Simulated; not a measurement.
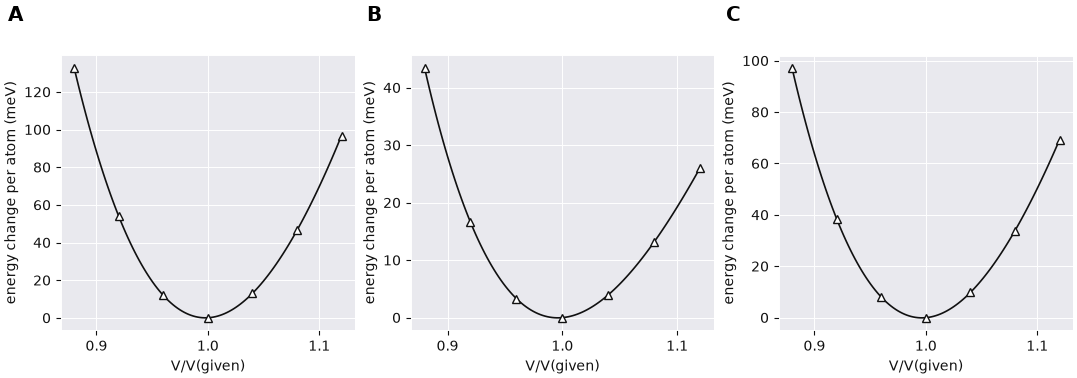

Each panel shows the energy change per atom against V/V(given) for one of these solids: Ba, Fd-3m (No. 227), 50.9 Å³/atom; Bi, P6_3/mmc (No. 194), 30.1 Å³/atom; V, P6_3/mmc (No. 194), 13.3 Å³/atom.

How it was computed, with an electronic-structure code: plane-wave DFT, scalar-relativistic PAW made under PBE with cores redone for the functional, no dispersion; the given relaxed cell is scaled uniformly, energy at zero smearing counts from the unscaled cell, pressure at the given Fermi-Dirac smearing is positive in compression. Level: PBEsol, no spin polarisation.

Which panel belongs to which solid?

Answer. A is V (energy change per atom from 0 meV to 133 meV, V0 13.31 Å³/atom, B0 187 GPa); B is Ba (energy change per atom from 0.00 meV to 43.44 meV, V0 50.7 Å³/atom, B0 14.6 GPa); C is Bi (energy change per atom from 0.00 meV to 96.97 meV, V0 30.04 Å³/atom, B0 60 GPa).

Timing: 21 timed runs behind this (PBEsol equation of state; inputs of 2 to 4 atoms) needed 1.1 to 6.7 s of wall time each (median 4 s), on 2 threads of Arm Neoverse V1 (where recorded). Some hosts were shared, so the times are rough. The program was a development build.
